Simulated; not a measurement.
Structure (in its standard cell), the end point of a relaxation with DFT PBE, scalar-relativistic, plane waves, PAW; the starting structure was generated, so it need not be a known form of this composition:

```cif
data_structure
_symmetry_space_group_name_H-M 'P 1'
_symmetry_Int_Tables_number 1
_cell_length_a 4.0491
_cell_length_b 4.0491
_cell_length_c 20.7632
_cell_angle_alpha 90.000
_cell_angle_beta 90.000
_cell_angle_gamma 120.000
_cell_volume 294.82
loop_
_atom_site_label
_atom_site_type_symbol
_atom_site_fract_x
_atom_site_fract_y
_atom_site_fract_z
_atom_site_occupancy
Sn1 Sn 0.00000 0.00000 0.75000 1
As1 As 0.66667 0.33333 0.83771 1
Sn2 Sn 0.33333 0.66667 0.91750 1
As2 As 0.00000 0.00000 0.00000 1
Sn3 Sn 0.66667 0.33333 0.08250 1
As3 As 0.33333 0.66667 0.16229 1
Sn4 Sn 0.00000 0.00000 0.25000 1
As4 As 0.33333 0.66667 0.33771 1
Sn5 Sn 0.66667 0.33333 0.41750 1
As5 As 0.00000 0.00000 0.50000 1
Sn6 Sn 0.33333 0.66667 0.58250 1
As6 As 0.66667 0.33333 0.66229 1
```

**What does the kinematic electron diffraction pattern along [001] look like at 120 kV (B = 0.8 Å²)?**

The spots form a hexagonal net with both shortest vectors at d = 2.02 Å, 60.0° apart. They are 2 -1 0 and 1 1 0. The pattern has symmetry 6mm. Reflections such as 0 1 0, 1 -1 0, 1 0 0 are allowed by the space group alone, but for these atoms absent or too weak to see.

Strongest reflections with d > 0.80 Å, one of each family (|F|² from tabulated Gaussian fits of the electron scattering factors, times a small damping for the curvature of the Ewald sphere):

| hkl | d (Å) | I (strongest = 100) |
| --- | --- | --- |
| 2 -1 0 | 2.025 | 100 |
| 3 0 0 | 1.169 | 26 |
| 4 -2 0 | 1.012 | 16 |

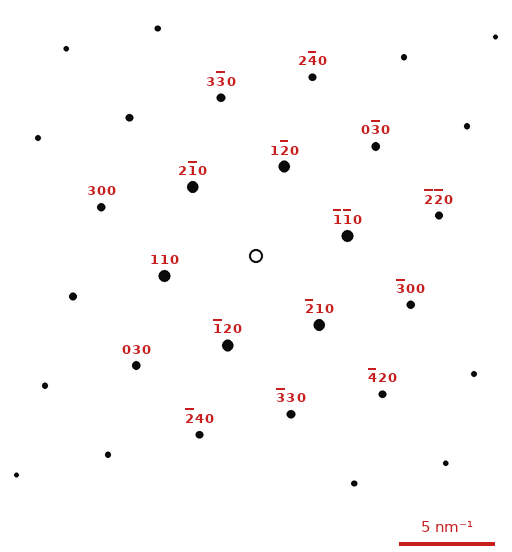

Calculated pattern, seen from the source side with [001] pointing towards the source.

The PBE cell relaxation behind this (12 atoms in its input) needed 2.4 min (wall time) on one thread of AMD EPYC 9R45 (Zen 5), with a peak memory of 1.2 GiB. The command was `dft run input.yaml --threads 1 --pin off --max-ram 2560MiB --backend cpu --events-out ev --progress --plain --runs-dir out`. The host was shared, and the program was a development build.
